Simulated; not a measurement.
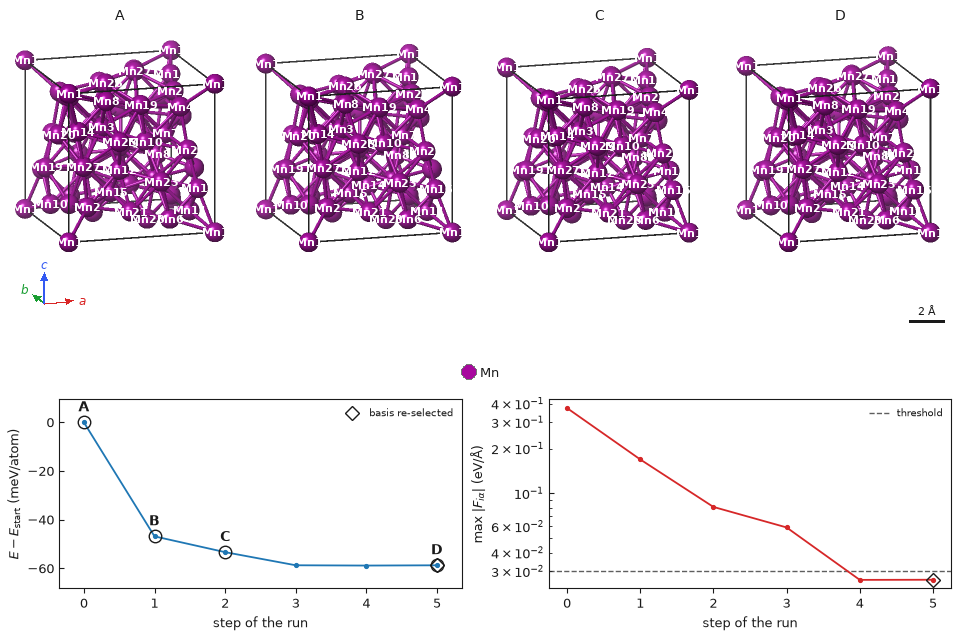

Frames of a relaxation of a crystal of Mn (built on the alpha type) (coarse preliminary run), marked on the history of the run. A ball-and-stick model of the conventional cell (2 times the calculation's cell), seen slightly off an axis. Lengths and directions refer to the drawn axes.

These are results of DFT PBE, scalar-relativistic, plane waves, PAW, not measurements. Settings: plane-wave cutoff 600 eV; k-point mesh 4 × 4 × 4; occupations gaussian; smearing width 0.05 eV; collinear spin; cell and atoms relaxed; force threshold 0.03 eV/Å; at most 60 steps.

Describe the path.

Answer. The largest moves relative to the cell, 0.035 Å, are those of Mn atoms. The drawn cell changes as follows: a = b = c 8.911 → 8.639 Å (−3.1 %); the volume changes by −8.9 %. Near-neighbour distances that change, for instance: Mn–Mn 2.931 → 2.811 Å, Mn–Mn 2.895 → 2.787 Å, Mn–Mn 2.258 → 2.163 Å, Mn–Mn 2.349 → 2.257 Å. The space group stays I-43m (No. 217). Over 4 accepted moves (5 points after the start) the energy falls by 58.7 meV per atom. Largest force component: 0.37 eV/Å at the start, 0.026 eV/Å at the end. Pressure: −13.43 GPa at the start and −0.03 GPa at the end. At 1 point the geometry stayed and the basis and grid were re-selected for the new cell (energy shift of 0.1 meV per atom at most each time). The program noted that the starting moments weren't kept. Energy changes below include the shifts from bases selected anew. From step 0 to 1: Mn atoms move most (0.02 Å), volume −5.3 %, energy −46.8 meV per atom. From step 1 to 2: Mn atoms move most (0.03 Å), volume −6.3 %, energy −6.5 meV per atom. From step 2 to 5: Mn atoms move most (0.02 Å), volume +2.7 %, energy −5.4 meV per atom.

```csv
step,"E − E(0), meV/atom","largest force component, eV/Å","pressure, GPa","volume, Å³/atom",note
0,0.00,0.3739,-13.43,12.200,
1,-46.82,0.1691,-7.36,11.550,
2,-53.31,0.0811,6.00,10.821,
3,-58.70,0.0591,-0.08,11.109,
4,-58.82,0.0263,-0.03,11.116,
5,-58.71,0.0263,-0.03,11.116,"same geometry, new basis"
```

Timing: a run of the PBE cell relaxation behind this (29 atoms in its input) took 8.8 min on 16 threads of AMD EPYC 7R43 (Zen 3), with a peak memory of 11 GiB. The command was `dft run input.yaml --threads 16 --pin off --max-ram 28672MiB --backend cpu --events-out ev --progress --plain --runs-dir out`. The host was shared, and the program was a development build.
